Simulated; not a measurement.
# ZrO2: response at fixed volumes, part 2 of 2

This session takes ZrO2 and sets out to find the volume at zero pressure and compute its response at set volumes.

DFT PBEsol, scalar-relativistic, plane waves, PAW. The steps go on from the part before. This is a trial structure built by rule; it need not be a known or stable form of this composition.

## 7. Elastic constants at 0.932 V0

input.yaml

```yaml
crystal:
  lattice:
    - [0.0, 2.4733, 2.4733]
    - [2.4733, 0.0, 2.4733]
    - [2.4733, 2.4733, 0.0]
  atoms:
    - { symbol: Zr, position: [0.0, 0.0, 0.0] }
    - { symbol: O, position: [0.25, 0.25, 0.25] }
    - { symbol: O, position: [0.75, 0.75, 0.75] }
basis:
  ecutwfc: 420
kpoints:
  mp_grid: { grid: [8, 8, 8] }
hamiltonian:
  xc: pbesol
scf:
  occupations: { method: fixed }
output:
  forces: true
  stress: true
  eigenvalues: true
elastic:
  mode: relaxed_ion
  stencil: two_point
```

Command:

```bash
> dft run input.yaml --threads 1 --pin off --max-ram 1228MiB --backend cpu --events-out ev --progress --plain --runs-dir out
```

The log of the run:

```text
Warning: RAYON_NUM_THREADS=1 ignored (pool sized by the plan → 1); use --threads N
Engine: dft, aarch64-unknown-linux-gnu
Pseudopotentials: kind: paw
Pseudopotential: Zr, paw, valence charge 12, recommended cutoff 420 eV (normal), Zr.paw
Pseudopotential: O, paw, valence charge 6, recommended cutoff 420 eV (normal), O.paw
Functional definition: PBEsol
  exchange = pbesol_x
  correlation = pbesol_c
Crystal: 3 atoms, lattice volume = 30.259 Å³
Basis set: ecut = 420 eV, 609 PW (Γ), exchange–correlation on 48×48×48 points (8 copies of the dense FFT grid, shifted against one another)
Bands: 16, of which v1, the nominal top of the filled ones, is band 12 counted from 1 (11 counted from 0)
Symmetry: 48 space group operations
Space group: Fm-3m (ITA 225), of the structure as read, at distance tolerance 3.1e-5 Å
k-points: 29 of 512
Non-local potential: Zr, projectors of the file, l = 0: 3, l = 1: 2, l = 2: 2, l = 3: 2
Non-local potential: O, projectors of the file, l = 0: 2, l = 1: 2, l = 2: 1
PAW form: soft (Blöchl's): semilocal exchange-correlation on the pseudo side does not see the compensation charge
PAW frozen core: Zr, regenerated for the run's functional, and the local potential with it (the file was generated under x = pbe(κ = 0.804, μ = 0.2195149727645171), c = pbe(β = 0.06672455060314922))
PAW frozen core: O, regenerated for the run's functional, and the local potential with it (the file was generated under x = pbe(κ = 0.804, μ = 0.2195149727645171), c = pbe(β = 0.06672455060314922))
PAW one-centre angular grid: Zr, 590 points (default); XC on 64 Gauss nodes
PAW one-centre angular grid: O, 110 points (default); XC on 64 Gauss nodes
Initial density: superposition of atomic densities (neutral atoms: chi_scale 0, normalization atom), corrected by the library's trained network
Initial wavefunctions: pseudopotential atomic-orbital guess
Functional: x = pbesol(κ = 0.804, μ = 0.12345679012345678), c = pbesol(β = 0.046)
SCF iter   1: F=—  HF=-5255.511508 eV  |F-HF|=—  |Δ(HF+E_count)|=         —  Δρ=1.70e-2  dr2=6.67e-2  ethr=1.77e-3  ⟨swp⟩=4.0  Hψ=2051  notcnv=0  defer=57
preconditioner: auto → none  [insulator: Δε(μ)=3.304 eV  Ē_g=17.755 eV  n_scr=14 (ndim 8)  ℏωp=31.7 eV  f_vac=0.016  ε∞_Penn≈4.2]
SCF iter   2: F=—  HF=-5255.500997 eV  |F-HF|=—  |Δ(HF+E_count)|=   1.05e-2  Δρ=1.03e-2  dr2=2.68e-2  ethr=2.78e-4  ⟨swp⟩=2.0  Hψ=971  notcnv=0  defer=58
SCF iter   3: F=—  HF=-5255.493636 eV  |F-HF|=—  |Δ(HF+E_count)|=   7.36e-3  Δρ=1.46e-3  dr2=3.54e-4  ethr=1.12e-4  ⟨swp⟩=2.0  Hψ=705  notcnv=0  defer=58
SCF iter   4: F=—  HF=-5255.493642 eV  |F-HF|=—  |Δ(HF+E_count)|=   5.54e-6  Δρ=3.81e-4  dr2=1.43e-5  ethr=1.47e-6  ⟨swp⟩=2.0  Hψ=869  notcnv=0  defer=58
SCF iter   5: F=—  HF=-5255.493603 eV  |F-HF|=—  |Δ(HF+E_count)|=   3.92e-5  Δρ=6.14e-5  dr2=9.56e-7  ethr=5.95e-8  ⟨swp⟩=2.9  Hψ=892  notcnv=0
SCF iter   6: F=—  HF=-5255.493605 eV  |F-HF|=—  |Δ(HF+E_count)|=   2.68e-6  Δρ=1.02e-5  dr2=1.80e-8  ethr=3.98e-9  ⟨swp⟩=2.8  Hψ=816  notcnv=0
SCF iter   7: F=—  HF=-5255.493605 eV  |F-HF|=—  |Δ(HF+E_count)|=  7.75e-10  Δρ=6.05e-7  dr2=5.05e-11  ethr=7.50e-11  ⟨swp⟩=2.7  Hψ=855  notcnv=0
SCF iter   8: F=—  HF=-5255.493605 eV  |F-HF|=—  |Δ(HF+E_count)|=  1.27e-11  Δρ=1.51e-7  dr2=3.22e-12  ethr=2.10e-13 (applied; sched 1.00e-12)  ⟨swp⟩=2.2  Hψ=676  notcnv=0
SCF iter   9: F=-5255.493605 eV  HF=-5255.493605 eV  |F-HF|=1.82e-12  |Δ(HF+E_count)|=  3.64e-12  Δρ=6.51e-9  dr2=4.95e-15  ethr=1.00e-12  ⟨swp⟩=4.7  Hψ=2408  notcnv=0
SCF 1 converged in 9 iterations: F = -5255.493605 eV  dr2 = 4.95e-15
Crystal: 3 atoms, lattice volume = 30.199 Å³
Symmetry: 16 space group operations
k-points: 59 of 512
Initial density: handed on by an earlier stage of this run
Initial wavefunctions: those handed on with the density
iter 1 solved again at ethr=1.66e-7 eV; its pass at ethr=3.10e-3 eV (dr2=3.99e-5 eV) is discarded
SCF iter   1: F=—  HF=-5255.485541 eV  |F-HF|=—  |Δ(HF+E_count)|=         —  Δρ=3.97e-4  dr2=3.38e-5  ethr=1.66e-7  ⟨swp⟩=2.0  Hψ=4898  notcnv=0  defer=114
preconditioner: auto → none  [insulator: Δε(μ)=3.490 eV  Ē_g=17.850 eV  n_scr=14 (ndim 8)  ℏωp=31.7 eV  f_vac=0.015  ε∞_Penn≈4.2]
SCF iter   2: F=—  HF=-5255.485491 eV  |F-HF|=—  |Δ(HF+E_count)|=   5.03e-5  Δρ=2.10e-4  dr2=1.04e-5  ethr=1.41e-7  ⟨swp⟩=2.0  Hψ=1416  notcnv=0  defer=64
SCF iter   3: F=—  HF=-5255.485489 eV  |F-HF|=—  |Δ(HF+E_count)|=   2.29e-6  Δρ=7.26e-5  dr2=9.05e-7  ethr=4.31e-8  ⟨swp⟩=2.0  Hψ=1325  notcnv=0  defer=32
SCF iter   4: F=—  HF=-5255.485488 eV  |F-HF|=—  |Δ(HF+E_count)|=   7.39e-7  Δρ=2.19e-5  dr2=6.39e-8  ethr=3.77e-9  ⟨swp⟩=2.8  Hψ=1604  notcnv=0  defer=5
SCF iter   5: F=—  HF=-5255.485488 eV  |F-HF|=—  |Δ(HF+E_count)|=   2.78e-8  Δρ=2.25e-6  dr2=6.62e-10  ethr=2.66e-10  ⟨swp⟩=2.8  Hψ=1554  notcnv=0  defer=5
SCF iter   6: F=—  HF=-5255.485488 eV  |F-HF|=—  |Δ(HF+E_count)|=  6.63e-10  Δρ=2.03e-7  dr2=8.20e-12  ethr=2.76e-12  ⟨swp⟩=2.3  Hψ=1633  notcnv=0  defer=5
SCF iter   7: F=-5255.485488 eV  HF=-5255.485488 eV  |F-HF|=0.00e0  |Δ(HF+E_count)|=  3.64e-12  Δρ=2.00e-8  dr2=4.10e-14  ethr=1.00e-12  ⟨swp⟩=3.4  Hψ=4285  notcnv=0
SCF 2 converged in 7 iterations: F = -5255.485488 eV  dr2 = 4.10e-14
Crystal: 3 atoms, lattice volume = 30.320 Å³
iter 1 solved again at ethr=1.52e-11 eV; its pass at ethr=3.10e-3 eV (dr2=3.66e-9 eV) is discarded
SCF iter   1: F=—  HF=-5255.501120 eV  |F-HF|=—  |Δ(HF+E_count)|=         —  Δρ=9.18e-6  dr2=4.12e-9  ethr=1.52e-11  ⟨swp⟩=3.2  Hψ=5283  notcnv=0  defer=60
preconditioner: auto → none  [insulator: Δε(μ)=3.484 eV  Ē_g=17.819 eV  n_scr=14 (ndim 8)  ℏωp=31.6 eV  f_vac=0.015  ε∞_Penn≈4.2]
SCF iter   2: F=—  HF=-5255.501074 eV  |F-HF|=—  |Δ(HF+E_count)|=   4.58e-5  Δρ=5.22e-6  dr2=1.28e-9  ethr=1.52e-11  ⟨swp⟩=2.9  Hψ=1758  notcnv=0  defer=60
SCF iter   3: F=—  HF=-5255.501074 eV  |F-HF|=—  |Δ(HF+E_count)|=   1.92e-9  Δρ=2.46e-6  dr2=1.25e-9  ethr=5.32e-12  ⟨swp⟩=2.0  Hψ=1416  notcnv=0  defer=60
SCF iter   4: F=—  HF=-5255.501074 eV  |F-HF|=—  |Δ(HF+E_count)|=  1.53e-10  Δρ=5.39e-7  dr2=3.51e-11  ethr=5.20e-12  ⟨swp⟩=2.0  Hψ=1323  notcnv=0  defer=60
SCF iter   5: F=—  HF=-5255.501074 eV  |F-HF|=—  |Δ(HF+E_count)|=  9.09e-12  Δρ=8.53e-8  dr2=4.53e-13  ethr=1.46e-13 (applied; sched 1.00e-12)  ⟨swp⟩=2.0  Hψ=1363  notcnv=0  defer=60
SCF iter   6: F=-5255.501074 eV  HF=-5255.501074 eV  |F-HF|=1.82e-12  |Δ(HF+E_count)|=  1.82e-12  Δρ=1.30e-8  dr2=1.75e-14  ethr=1.00e-12  ⟨swp⟩=4.0  Hψ=3291  notcnv=0
SCF 3 converged in 6 iterations: F = -5255.501074 eV  dr2 = 1.75e-14
Symmetry: 8 space group operations
k-points: 95 of 512
Initial wavefunctions: pseudopotential atomic-orbital guess (no wavefunctions were taken with the density)
iter 1 solved again at ethr=3.23e-6 eV; its pass at ethr=3.10e-3 eV (dr2=7.76e-4 eV) is discarded
SCF iter   1: F=—  HF=-5255.493892 eV  |F-HF|=—  |Δ(HF+E_count)|=         —  Δρ=1.92e-3  dr2=7.69e-4  ethr=3.23e-6  ⟨swp⟩=2.0  Hψ=9669  notcnv=0  defer=190
preconditioner: auto → none  [insulator: Δε(μ)=3.508 eV  Ē_g=17.834 eV  n_scr=14 (ndim 8)  ℏωp=31.7 eV  f_vac=0.015  ε∞_Penn≈4.2]
SCF iter   2: F=—  HF=-5255.493560 eV  |F-HF|=—  |Δ(HF+E_count)|=   3.31e-4  Δρ=6.79e-4  dr2=7.62e-5  ethr=3.21e-6  ⟨swp⟩=2.9  Hψ=2709  notcnv=0  defer=188
SCF iter   3: F=—  HF=-5255.493482 eV  |F-HF|=—  |Δ(HF+E_count)|=   7.81e-5  Δρ=8.58e-5  dr2=1.07e-6  ethr=3.17e-7  ⟨swp⟩=2.1  Hψ=2654  notcnv=0  defer=31
SCF iter   4: F=—  HF=-5255.493481 eV  |F-HF|=—  |Δ(HF+E_count)|=   1.05e-6  Δρ=1.94e-5  dr2=5.69e-8  ethr=4.47e-9  ⟨swp⟩=2.4  Hψ=2275  notcnv=0
SCF iter   5: F=—  HF=-5255.493481 eV  |F-HF|=—  |Δ(HF+E_count)|=   1.58e-8  Δρ=1.90e-5  dr2=9.09e-8  ethr=2.37e-10  ⟨swp⟩=2.0  Hψ=2284  notcnv=0
SCF iter   6: F=—  HF=-5255.493481 eV  |F-HF|=—  |Δ(HF+E_count)|=   2.38e-8  Δρ=9.68e-7  dr2=6.47e-11  ethr=2.37e-10  ⟨swp⟩=2.0  Hψ=2240  notcnv=0
SCF iter   7: F=—  HF=-5255.493481 eV  |F-HF|=—  |Δ(HF+E_count)|=  3.27e-11  Δρ=9.86e-8  dr2=2.23e-12  ethr=2.69e-13 (applied; sched 1.00e-12)  ⟨swp⟩=2.0  Hψ=2659  notcnv=0
SCF iter   8: F=-5255.493481 eV  HF=-5255.493481 eV  |F-HF|=1.82e-12  |Δ(HF+E_count)|=  1.82e-12  Δρ=2.39e-8  dr2=6.03e-14  ethr=1.00e-12  ⟨swp⟩=5.0  Hψ=5750  notcnv=0
SCF 4 converged in 8 iterations: F = -5255.493481 eV  dr2 = 6.03e-14
relax step   1: F+E_penalty+E_count = -5255.49348135 eV  Δ(F+E_penalty+E_count) = +0.000e0 eV  max|allowed force component| = 2.250e-2 eV/Å  Δτ_max = 0.0000 Å  (8 SCF iters, accepted)
[... 9 lines left out ...]
relax step   2: F+E_penalty+E_count = -5255.49350314 eV  Δ(F+E_penalty+E_count) = -2.179e-5 eV  max|allowed force component| = 6.958e-5 eV/Å  Δτ_max = 0.0010 Å  (7 SCF iters, accepted)
[... 7 lines left out ...]
relax step   3: F+E_penalty+E_count = -5255.49350314 eV  Δ(F+E_penalty+E_count) = -2.083e-10 eV  max|allowed force component| = 1.028e-8 eV/Å  Δτ_max = 0.0000 Å  (6 SCF iters, accepted)
[... 22 lines left out ...]
relax step   1: F+E_penalty+E_count = -5255.49348135 eV  Δ(F+E_penalty+E_count) = +0.000e0 eV  max|allowed force component| = 2.250e-2 eV/Å  Δτ_max = 0.0000 Å  (8 SCF iters, accepted)
[... 9 lines left out ...]
relax step   2: F+E_penalty+E_count = -5255.49350314 eV  Δ(F+E_penalty+E_count) = -2.179e-5 eV  max|allowed force component| = 3.315e-6 eV/Å  Δτ_max = 0.0010 Å  (7 SCF iters, accepted)
iter 1 solved again at ethr=4.98e-12 eV; its pass at ethr=3.10e-3 eV (dr2=1.19e-9 eV) is discarded
SCF iter   1: F=—  HF=-5255.493548 eV  |F-HF|=—  |Δ(HF+E_count)|=         —  Δρ=3.05e-6  dr2=9.47e-10  ethr=4.98e-12  ⟨swp⟩=2.3  Hψ=7657  notcnv=0  defer=8
SCF iter   2: F=—  HF=-5255.493503 eV  |F-HF|=—  |Δ(HF+E_count)|=   4.51e-5  Δρ=2.39e-6  dr2=1.31e-9  ethr=3.95e-12  ⟨swp⟩=3.0  Hψ=3677  notcnv=0  defer=8
SCF iter   3: F=—  HF=-5255.493503 eV  |F-HF|=—  |Δ(HF+E_count)|=  2.62e-10  Δρ=1.14e-6  dr2=1.25e-10  ethr=3.95e-12  ⟨swp⟩=2.0  Hψ=2062  notcnv=0  defer=8
SCF iter   4: F=—  HF=-5255.493503 eV  |F-HF|=—  |Δ(HF+E_count)|=  2.36e-11  Δρ=8.45e-7  dr2=7.44e-11  ethr=5.21e-13 (applied; sched 1.00e-12)  ⟨swp⟩=1.0  Hψ=1520  notcnv=0  defer=8
SCF iter   5: F=—  HF=-5255.493503 eV  |F-HF|=—  |Δ(HF+E_count)|=  1.46e-11  Δρ=5.30e-7  dr2=2.85e-11  ethr=3.10e-13 (applied; sched 1.00e-12)  ⟨swp⟩=1.0  Hψ=1520  notcnv=0  defer=8
SCF iter   6: F=—  HF=-5255.493503 eV  |F-HF|=—  |Δ(HF+E_count)|=  5.46e-12  Δρ=3.85e-7  dr2=1.52e-11  ethr=1.19e-13 (applied; sched 1.00e-12)  ⟨swp⟩=1.0  Hψ=1520  notcnv=0  defer=8
SCF iter   7: F=—  HF=-5255.493503 eV  |F-HF|=—  |Δ(HF+E_count)|=  1.82e-12  Δρ=2.58e-7  dr2=6.69e-12  ethr=6.35e-14 (applied; sched 1.00e-12)  ⟨swp⟩=1.0  Hψ=1520  notcnv=0  defer=8
SCF iter   8: F=—  HF=-5255.493503 eV  |F-HF|=—  |Δ(HF+E_count)|=  3.64e-12  Δρ=9.16e-8  dr2=8.62e-13  ethr=2.79e-14 (applied; sched 1.00e-12)  ⟨swp⟩=1.6  Hψ=1879  notcnv=0  defer=8
SCF iter   9: F=—  HF=-5255.493503 eV  |F-HF|=—  |Δ(HF+E_count)|=  1.82e-12  Δρ=3.36e-8  dr2=1.18e-13  ethr=3.59e-15 (applied; sched 1.00e-12)  ⟨swp⟩=1.7  Hψ=1844  notcnv=0  defer=8
SCF iter  10: F=-5255.493503 eV  HF=-5255.493503 eV  |F-HF|=9.09e-13  |Δ(HF+E_count)|=  9.09e-13  Δρ=4.69e-10  dr2=2.20e-17  ethr=1.00e-12  ⟨swp⟩=4.0  Hψ=4751  notcnv=0
SCF 10 converged in 10 iterations: F = -5255.493503 eV  dr2 = 2.20e-17
SCF converged after 9 iterations
Free energy (F): -5255.493605 eV
Harris-Foulkes:  -5255.493605 eV  (|F-HF|=1.82e-12)
Internal energy: -5255.493605 eV  (E = F + TS)
E sigma→0 (E₀):  -5255.493605 eV
Fermi energy:    13.465046 eV
--- Per-component energies (eV) ---
  E_band       = -29.259788
  E_kinetic    = 694.322682
  E_local      = -1072.088198  (includes V_loc(G=0)·N_el)
  E_nonlocal   = 173.736550
  E_hartree    = 355.131666
  E_xc         = -310.861525
  E_vxc        = -383.567212  (∫ρ·V_xc dr)
  E_paw        = -3204.179869  (= ΣΔE_a)
  E_vpaw       = -151.931930  (= ΣTr[D̂ρ^β])
  E_aug_tail   = 0.004988  (compensation charges beyond the density's cutoff)
  E_ewald      = -1891.796195
  E_core_change = 0.236296  (= ΣΔE_core)
  E_smearing   = -0.000000  (= −TS)
  E_closure    = 0.000000  (closes the sum)
  Σ components = -5255.493605   (vs F -5255.493605, Δ=0.00e0)
--- Forces (eV/Å), atoms counted from 1 ---
  atom   1  Zr    -0.00000000     0.00000000     0.00000000
  atom   2  O     -0.00000000    -0.00000000    -0.00000000
  atom   3  O      0.00000000    -0.00000000     0.00000000
  max |Σ_I F_I| component: 5.78e-18 eV/Å
--- Stress (GPa, compression-positive) ---
       20.798057       0.000000       0.000000
       -0.000000      20.798057       0.000000
       -0.000000       0.000000      20.798057
  P = ⅓ Tr σ = 20.7981 GPa (207.981 kbar)
--- Band table (eV; the first three rows and the last of 29) ---
  k-point 0: bands = ["-34.0913", "-11.9580", "-11.9580", "-11.9580", "-5.0937", "-2.1579", "7.6598", "7.6598", "7.6598", "12.8918", "12.8918", "12.8918", "16.9733", "16.9733", "20.4737", "23.9369"]
  k-point 1: bands = ["-34.0803", "-12.1332", "-11.9733", "-11.9733", "-4.8070", "-2.3534", "7.8291", "7.8291", "8.1585", "12.5139", "12.5732", "12.5732", "17.3236", "17.3236", "20.9384", "23.3059"]
  k-point 2: bands = ["-34.0535", "-12.5140", "-12.0100", "-12.0100", "-4.2383", "-2.6527", "8.2383", "8.2383", "9.3041", "11.7591", "12.0396", "12.0396", "17.8211", "17.8211", "20.7795", "23.1481"]
  k-point 28: bands = ["-33.9902", "-12.6652", "-12.6652", "-12.2241", "-2.9689", "-2.9689", "8.2909", "8.4060", "10.9229", "10.9229", "11.9626", "13.2349", "18.2270", "18.4340", "20.5160", "20.5160"]
--- Elastic constants: 2 strain directions × 2 members + reference (group order 48) ---
  dense FFT box of the reference and of every strained cell: 24×24×24
  strains applied: 11, 23; error gains: componentwise 1.00 (the most a stress slope's error grows in a printed constant), spectral 1.73 (1 for all six strains in a standard setting)
  C = ∂σ_k/∂η_j (tension-positive GPa; Voigt order 11 22 33 23 13 12):
       662.384    177.017    177.017     -0.000     -0.000      0.000
       177.017    662.384    177.017      0.000     -0.000     -0.000
       177.017    177.017    662.384      0.000      0.000     -0.000
        -0.000     -0.000      0.000     80.303     -0.000     -0.000
        -0.000     -0.000      0.000      0.000     80.303     -0.000
        -0.000      0.000      0.000     -0.000     -0.000     80.303
  reference stress σ⁰ (GPa):    -20.798    -20.798    -20.798     -0.000     -0.000      0.000
  C* (energy form; C + prestress term) asymmetry max|C*_kj − C*_jk| = 8.527e-14 GPa — a small one proves nothing (zero by symmetry where the batch's group is 432, −43m or m−3m); a large one is finite-difference/SCF noise where every solve meets its electron count
  moduli (Voigt/Reuss/Hill, GPa): K = 338.81/338.81/338.81   G = 145.25/109.65/127.45   E = 339.75   ν = 0.333
  mechanically stable: yes (min eigenvalue of sym C = 80.30 GPa)
  strain η (Voigt 11):  stress-route row diagonal C_11 = 662.38 GPa, energy-path curvature d²(F+E_count+ΔE)/dδ²/Ω₀ = 664.03 GPa
         δ    σ_11 (GPa)             F (eV)   n_scf  n_hpsi   n_pw
    -2.000e-3     -22.1271       -5255.4854881       7   17581    609   relax 0 steps, max|allowed force component| 8.67e-19 eV/Å
     2.000e-3     -19.4776       -5255.5010744       6   15296    609   relax 0 steps, max|allowed force component| 3.18e-18 eV/Å
  strain η (Voigt 23):  stress-route row diagonal C_44 = 80.30 GPa, energy-path curvature d²(F+E_count+ΔE)/dδ²/Ω₀ = 91.96 GPa
         δ    σ_23 (GPa)             F (eV)   n_scf  n_hpsi   n_pw
    -2.000e-3      -0.1606       -5255.4935031      10   29337    609   relax 3 steps, max|allowed force component| 1.03e-8 eV/Å
     2.000e-3       0.1606       -5255.4935031      10   29330    609   relax 2 steps, max|allowed force component| 3.32e-6 eV/Å
```

It took 38 s on 1 thread of Arm Neoverse N1, shared host; peak memory 0.34 GiB.

The cell stands under 20.8 GPa, so these are stress–strain coefficients at that pressure.

What follows for a polycrystal (Hill averages; density 6.762 g/cm³):

| quantity | value |
| --- | --- |
| bulk modulus B | 338.8 GPa |
| shear modulus G | 127.5 GPa |
| B/G | 2.66 |
| universal anisotropy index | 1.62 |
| sound speeds v_l, v_t | 8674, 4341 m/s |
| Debye temperature Θ | 671 K |

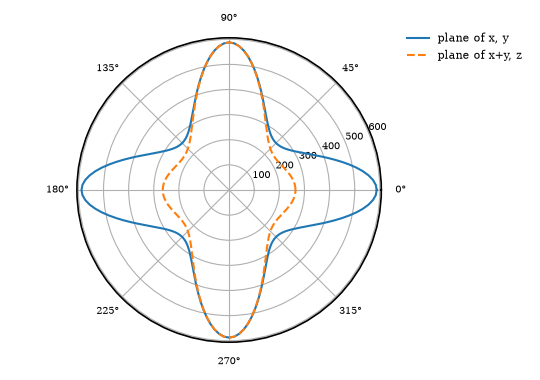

Young's modulus (GPa, as the radius) by direction in planes through the Cartesian axes; the angle runs from the first direction named to the second, and planes that repeat another are left out.

## 8. Results

The summary covers parts 1 to 2.

```
                                                                                                         quantity                                                         value
                                                             reference volume V0, last point of the coarse search                                      10.82 Å³/atom at 0.0 GPa
                                                                                        pressure, gap at 0.932 V0                                             20.8 GPa, 3.51 eV
                                                                          C11, C12, C44 (relaxed-ion at 0.932 V0)                                              662, 177, 80 GPa
                                                                         B, G, E (Hill) (relaxed-ion at 0.932 V0)                                             339, 127, 340 GPa
                                                                          Poisson ratio (relaxed-ion at 0.932 V0)                                                          0.33
                                                                                    Debye temperature at 0.932 V0                                                         671 K
step 6, run with mp_grid.grid [3, 3, 3], mp_grid.shift [0.5, 0.5, 0.5], scf.algorithm direct_min (against step 5)  -1.9 meV/atom; the gap on the mesh goes from 3.51 to 4.70 eV
```

What this shows: The tensor at 0.932 V0 is positive definite (least eigenvalue 80 GPa), so the crystal resists every homogeneous strain. By Pugh's rule of thumb B/G = 2.66 (over 1.75) points to a ductile solid (a rule drawn from metals; insulators like this are brittle in practice); Young's modulus ranges from about 223 to 588 GPa with direction.

The gaps are Kohn-Sham values of a semilocal functional, not quasiparticle or optical gaps. Such gaps usually fall short of the measured ones.
